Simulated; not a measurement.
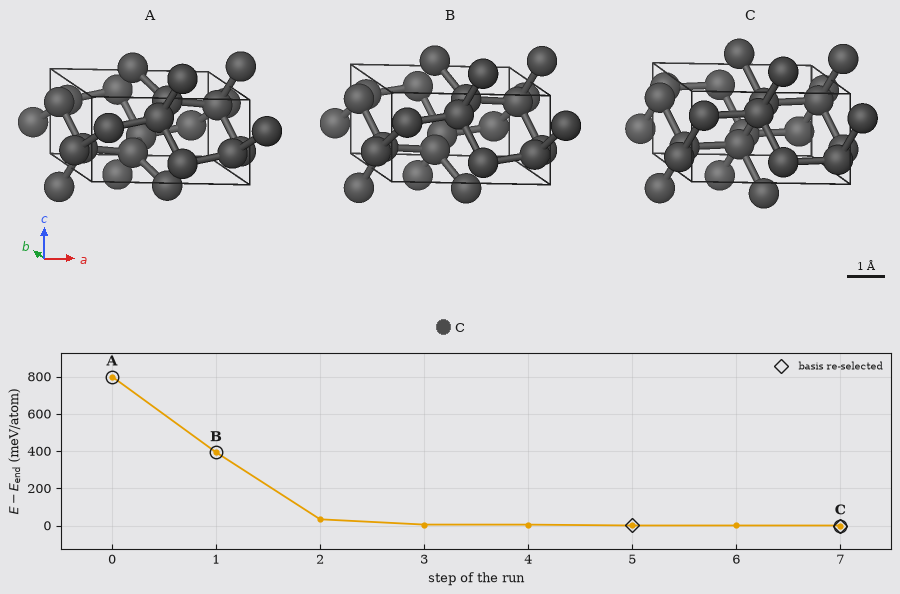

Frames of a relaxation of crystalline C (a generated structure, set up in Cmce) (coarse preliminary run), marked on the history of the run. A ball-and-stick model of the cell of the calculation, seen slightly off an axis.

Computed with DFT PBE, scalar-relativistic, plane waves, PAW. Settings: plane-wave cutoff 420 eV; k-point mesh 4 × 4 × 8; occupations gaussian; smearing width 0.1 eV; no spin polarisation; cell and atoms relaxed; force threshold 0.04 eV/Å; at most 70 steps.

What happens along the run?

Over 5 accepted moves (7 points after the start) the energy falls by 800 meV per atom. The largest force component goes from 5.4 to 0.0012 eV/Å. Pressure: 66.40 GPa at the start and 0.05 GPa at the end. At 2 points the geometry stayed and the basis and grid were re-selected for the new cell (energy shift of 4.6 meV per atom at most each time). The largest moves relative to the cell, 0.28 Å, are those of C atoms. The volume changes by +8.4 %, with a = b 4.365 → 4.374 Å (+0.2 %), c 2.370 → 2.526 Å (+6.6 %), γ 111.4° → 109.5°. Among the contacts that change: C–C 2.027 → 1.547 Å, C–C 1.457 → 1.546 Å. New near contacts form: C–C (2.03 → 1.55 Å). Among the angles between lasting bonds that change: C–C–C 120.9° → 109.5°, C–C–C 100.8° → 109.5°, C–C–C 117.8° → 109.5°. The space group (tolerance 0.01 Å) goes from Cmce (No. 64) to Fd-3m (No. 227). Cost: 52 s on 1 thread of Intel(R) Xeon(R) Processor @ 2.50GHz (Skylake/Cascade Lake), on a shared host, peak memory 0.34 GiB. Energy changes below include the shifts from bases selected anew. From step 0 to 1: C atoms move most (0.09 Å), volume +6.0 %, energy −407 meV per atom. From step 1 to 7: C atoms move most (0.19 Å), volume +2.2 %, energy −393 meV per atom.
